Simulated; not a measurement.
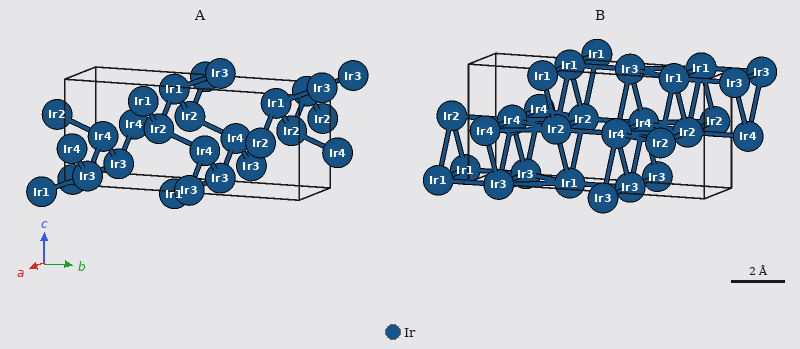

Two geometries of a crystal of Ir (built on the black phosphorus_64 type) (coarse preliminary run), drawn at one scale. One is the start of a relaxation, the other its converged end. Style: ball-and-stick. Shown: the conventional cell (2 times the calculation's cell), slightly off an axis. Lengths and directions refer to the drawn axes.

These are results of an electronic-structure code, DFT PBEsol, scalar-relativistic, plane waves, PAW, not measurements. Settings: plane-wave cutoff 420 eV; k-point mesh 6 × 6 × 4; occupations gaussian; smearing width 0.1 eV; no spin polarisation; cell and atoms relaxed; force threshold 0.04 eV/Å; at most 70 steps.

Which of the two is the end point?

Answer. Structure B is the relaxed one. Case: black phosphorus type (Cmce, No. 64). The largest moves relative to the cell, 0.51 Å, are those of Ir1, Ir2, Ir3 and Ir4. Ir4 goes along [0 1 3]. Cell: a 3.055 → 2.671 Å (−12.6 %), b 9.692 → 9.747 Å (+0.6 %), c 4.043 → 4.568 Å (+13.0 %). Volume −0.7 %. Near-neighbour distances that change, for instance: Ir1–Ir3 3.398 → 2.725 Å, Ir1–Ir2 2.002 → 2.646 Å, Ir1–Ir2 (another image) 3.145 → 2.646 Å, Ir1–Ir3 (another image) 2.034 → 2.498 Å. New near contacts form: Ir1–Ir3 (3.40 → 2.73 Å), Ir2–Ir4 (3.40 → 2.73 Å). Among the angles between lasting bonds that change: Ir2–Ir1–Ir2 99.5° → 60.6°, Ir2–Ir1–Ir3 103.4° → 90.0°. The space group (tolerance 0.01 Å) goes from Cmce (No. 64) to Fmmm (No. 69). Over 9 accepted moves (11 points after the start) the energy falls by 5028 meV per atom. The largest force component goes from 17 to 0.0022 eV/Å. The pressure goes from 196.45 to 0.01 GPa. The SCF was repeated twice at an unchanged geometry on a basis and grid sized afresh for the cell, which shifted the energy by 2.0 meV per atom at most. The run took about 40 core-seconds on a shared host.

Limits of the set-up: the k-point mesh may be coarse for a cell with partly filled bands.
